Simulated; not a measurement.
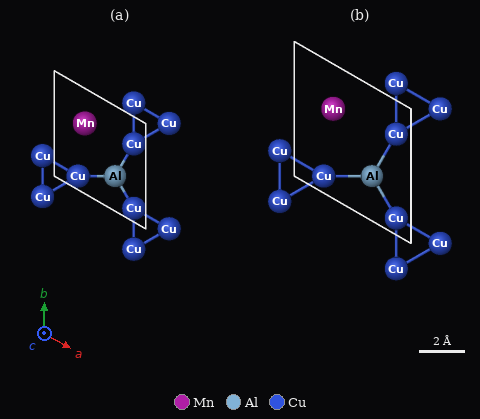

The structure of a crystal of Mn₂AlCu₃ (a generated structure, set up in P-6m2) (coarse preliminary run) before (left) and after (right) a relaxation, at one scale.

Style: ball-and-stick. Shown: the cell of the calculation, along the c axis.

Theory: DFT PBE, scalar-relativistic, plane waves, PAW.

Input
```yaml
crystal:
  lattice:
    - [4.71985662, 0.0, 0.0]
    - [-2.35992831, 4.08751574, 0.0]
    - [0.0, 0.0, 5.05914176]
  atoms:
    - { symbol: Mn, position: [0.33333333, 0.66666667, 0.669769], spin: 4.0 }
    - { symbol: Mn, position: [0.33333333, 0.66666667, 0.330231], spin: 4.0 }
    - { symbol: Al, position: [0.66666667, 0.33333333, 0.5] }
    - { symbol: Cu, position: [0.87047542, 0.12952458, 0.5] }
    - { symbol: Cu, position: [0.87047542, 0.74095083, 0.5] }
    - { symbol: Cu, position: [0.25904917, 0.12952458, 0.5] }
basis:
  ecutwfc: 420
kpoints:
  mp_grid: { grid: [6, 6, 4] }
hamiltonian:
  xc: pbe
scf:
  occupations: { method: gaussian, width: 0.1 }
  lower_state_search: "off"
output:
  forces: true
  stress: true
  eigenvalues: true
  populations: true
magnetization:
  spin_polarized: true
relax:
  adjacent_minimum: "off"
  f_tol: 0.04
  max_steps: 70
  cell: { stress_tol: 0.4 }
```

Run as
```bash
dft run input.yaml --threads 4 --pin off --max-ram 8192MiB --backend cpu --events-out ev --progress --plain --runs-dir out
```

**Summarise the run.**

The largest moves relative to the cell, 0.39 Å, are those of Mn1 and Mn2. Mn2 goes along −c. Largest moves by element: Mn 0.39 Å, Cu 0.04 Å. Al stays in place. Cell: a = b 4.720 → 6.032 Å (+27.8 %), c 5.059 → 4.124 Å (−18.5 %). Volume +33.1 %. Near-neighbour distances that change, for instance: Mn1–Mn2 3.341 → 1.953 Å, Mn1–Cu4 2.530 → 3.234 Å, Al3–Cu4 1.666 → 2.171 Å, Mn1–Mn2 (another image) 1.718 → 2.171 Å. New near contacts form: Mn1–Mn2 (3.34 → 1.95 Å). The space group stays P-6m2 (No. 187). The energy falls by 2422 meV per atom in 15 accepted moves (18 points after the start). Largest force component: 2.2 eV/Å at the start, 0.0036 eV/Å at the end. Pressure: 80.29 GPa at the start and 0.00 GPa at the end. The line search rejected the trial step at point 8 of the run, counted from 0. At 2 points the geometry stayed and the basis and grid were re-selected for the new cell (energy shift of 93.9 meV per atom at most each time). Cost: 3.5 min on 4 threads of Arm Neoverse V2 (shared host), peak memory 0.62 GiB.
